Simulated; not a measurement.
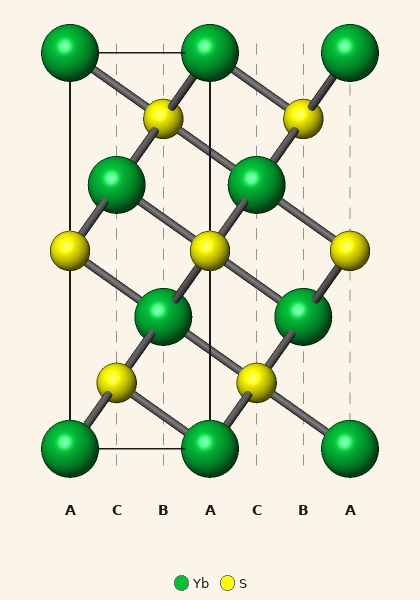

Projection along an edge of the hexagonal mesh, stacking direction [111] upwards. The dashed lines mark the three columns A (0, 0), B (1/3, 2/3) and C (2/3, 1/3). The box is the hexagonal cell of the face-centred cubic lattice. The sequence starts with the first layer at or above the cell's origin.

YbS. Coordinates: coordinates from a relaxation with DFT, PBE, PAW with the program's default frozen-core files, scalar-relativistic; the starting structure was generated, so it need not be a known form of this composition.

Q: List the layers of one repeat.

A: Yb(A) – S(C) – Yb(B) – S(A) – Yb(C) – S(B) (six layers in 9.67 Å).

Q: How are the S layers alone stacked?

A: S layers alone: CAB, the cubic close-packed type.

Q: Which positions between or in the S layers do the other atoms fill?

A: Yb: three octahedral sites (per hexagonal cell).

Heights of the layers:

| layer | atoms (column) | height (Å) | to next (Å) |
| --- | --- | --- | --- |
| 1 | Yb(A) | 0.00 | 1.61 |
| 2 | S(C) | 1.61 | 1.61 |
| 3 | Yb(B) | 3.22 | 1.61 |
| 4 | S(A) | 4.83 | 1.61 |
| 5 | Yb(C) | 6.44 | 1.61 |
| 6 | S(B) | 8.05 | 1.61 |

The run behind this (2 atoms in its input) took 20 s of wall time on one thread (processor not recorded). The program was a development build.
